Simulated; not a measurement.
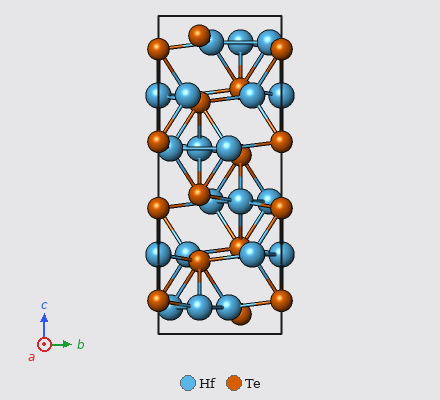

Hf₃Te₂ (R-3c, No. 167): the geometry relaxed with DFT PBE, scalar-relativistic, plane waves, PAW; the starting structure was generated, so it need not be a known form of this composition.

```
CELL_PARAMETERS angstrom
7.29325 0.00000 0.00000
-3.64663 6.31614 0.00000
0.00000 0.00000 16.32636
ATOMIC_POSITIONS crystal
Hf 0.57183 0.66667 0.41667
Hf 0.33333 0.90516 0.41667
Hf 0.09484 0.42817 0.41667
Hf 0.09484 0.66667 0.91667
Hf 0.33333 0.42817 0.91667
Hf 0.57183 0.90516 0.91667
Te 0.33333 0.66667 0.56209
Te 0.33333 0.66667 0.27124
Te 0.33333 0.66667 0.77124
Te 0.33333 0.66667 0.06209
Hf 0.23849 0.00000 0.75000
Hf 0.00000 0.23849 0.75000
Hf 0.76151 0.76151 0.75000
Hf 0.76151 0.00000 0.25000
Hf 0.00000 0.76151 0.25000
Hf 0.23849 0.23849 0.25000
Te 0.00000 0.00000 0.89542
Te 0.00000 0.00000 0.60458
Te 0.00000 0.00000 0.10458
Te 0.00000 0.00000 0.39542
Hf 0.90516 0.33333 0.08333
Hf 0.66667 0.57183 0.08333
Hf 0.42817 0.09484 0.08333
Hf 0.42817 0.33333 0.58333
Hf 0.66667 0.09484 0.58333
Hf 0.90516 0.57183 0.58333
Te 0.66667 0.33333 0.22876
Te 0.66667 0.33333 0.93791
Te 0.66667 0.33333 0.43791
Te 0.66667 0.33333 0.72876
```

What will a dark-field STEM-like image along [100] show? Simulated incoherent Z contrast: every atom adds Z^1.8 spread by a probe of 0.50 Å full width; channelling and multiple scattering are left out. The probe carries 15 % of its weight in a tail 2.5 times as wide. Shot noise was added.

Answer. The columns repeat on an oblique net of 3.44 × 5.01 Å with an angle of 95° (plane group p2). The brightest columns hold 1 Hf per repeat; in falling brightness follow 1 Te (about 55 %). Brightness is counted from the darkest point of the image. The closest visible columns (Hf and Te) are 0.69 Å apart in projection. Along the beam the structure repeats every 7.29 Å (by the cell; the image doesn't show it).

```
column  atoms along the beam per repeat  peak brightness
    Hf                             1 Hf            100 %
    Te                             1 Te             55 %
```

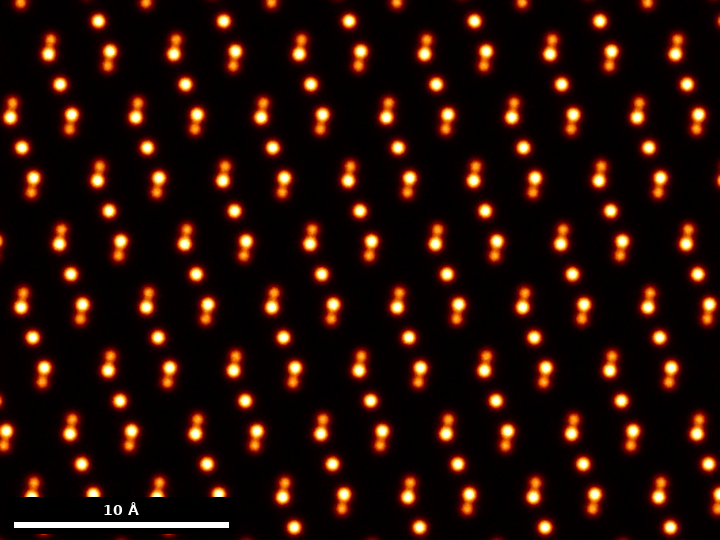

The simulated image.

Time and hardware: the PBE cell relaxation behind this (10 atoms in its input) took 3.8 min of wall time on one thread (processor not recorded). Launch command: `dft run input.yaml --threads 1 --pin off --max-ram 2560MiB --backend cpu --events-out ev --progress --plain --runs-dir out`. The program was a development build.
